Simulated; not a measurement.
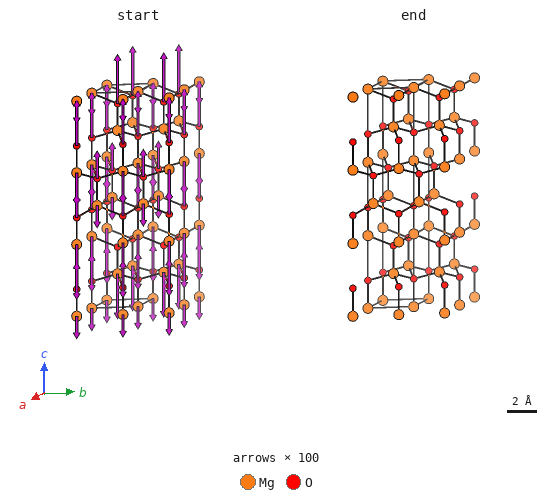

The structure of crystalline MgO (a generated structure, set up in P3m1) before (left) and after (right) a relaxation, at one scale. The purple arrows give the displacements (the part carried along by the change of the cell is left out), 100 times their true length.

The picture is a ball-and-stick view of the cell of the calculation, repeated 2 × 2 × 1 with one cell outlined, seen slightly off an axis.

Case: stacking ABACAB.

Method: DFT PBE, scalar-relativistic, plane waves, PAW. (plane-wave cutoff 420 eV; k-point mesh 12 × 12 × 2; occupations gaussian; smearing width 0.02 eV; no spin polarisation; cell and atoms relaxed; force threshold 0.01 eV/Å; at most 45 steps)

> What changed between the two?

A Mg atom moves most relative to the cell: 0.040 Å along −c. By element the largest moves are Mg 0.040 Å, O 0.036 Å. Cell: a = b 3.314 → 3.289 Å (−0.8 %), c 15.371 → 15.669 Å (+1.9 %). Volume +0.4 %. Among the contacts that change: Mg–O 1.921 → 2.016 Å, Mg–O 1.921 → 1.995 Å, Mg–O 2.018 → 1.991 Å. The space group stays P3m1 (No. 156). After 6 accepted moves (8 points after the start) the energy has fallen by 14.0 meV per atom. The largest force component goes from 0.8 to 0.0011 eV/Å. Pressure: 1.02 GPa at the start and 0.00 GPa at the end. The SCF was repeated twice at an unchanged geometry on a basis and grid sized afresh for the cell, which shifted the energy by 0.3 meV per atom at most.

Time and hardware: the PBE cell relaxation behind this (12 atoms in its input) took 8.7 min of wall time on one thread of AMD EPYC (Zen 3), with a peak memory of 0.54 GiB. Launch command: `dft run input.yaml --threads 1 --pin off --max-ram 2560MiB --backend cpu --events-out ev --progress --plain --runs-dir out`. The host was shared, so the time is rough. The program was a development build.
